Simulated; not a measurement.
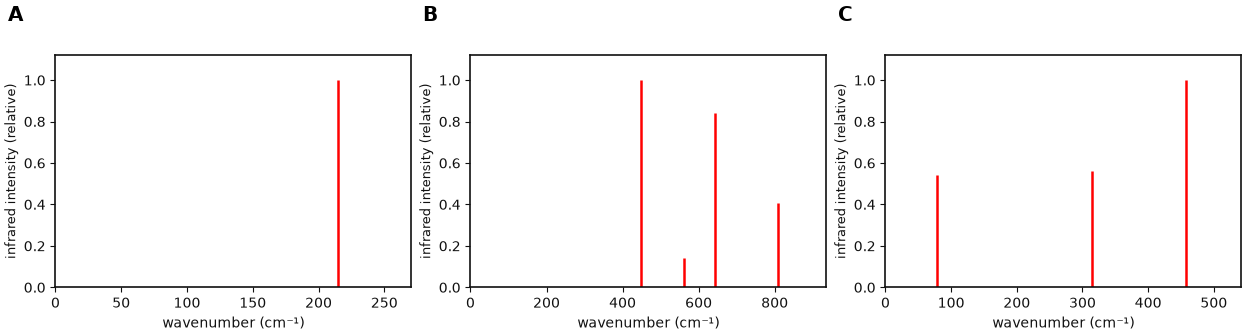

Each panel shows the infrared spectrum of the zone-centre phonons for one of these solids: CdF₂, Fm-3m (No. 225), 13.0 Å³/atom; HfO₂, P4_2/nmc (No. 137), 11.0 Å³/atom; SiO₂, P4_2/mnm (No. 136), 7.9 Å³/atom.

Method: perturbation theory at the zone centre of a relaxed insulator, optical modes (intensities summed over a level), dielectric tensors and Born charges, a negative frequency is imaginary, spin-unpolarised plane waves. Level: PBEsol.

Which panel belongs to which solid?

Answer. A is CdF₂ (strongest line at 214.8, highest clear line at 214.8 cm⁻¹); B is SiO₂ (strongest line at 448.0, highest clear line at 808.8 cm⁻¹); C is HfO₂ (strongest line at 457.1, highest clear line at 457.1 cm⁻¹).

For HfO₂, limits of the calculation: empty bands loosely converged; reference bands not vouched for.

For SiO₂, limits of the calculation: empty bands loosely converged; reference bands not vouched for.

Run times: 3 timed runs behind this (PBEsol phonon) took 13 s to 2.6 min of wall time each, on 2 threads of AMD EPYC 7R13 (Zen 3), plus one NVIDIA H100 GPU for 2 of the runs. The hosts were shared with other jobs. The program was a development build.
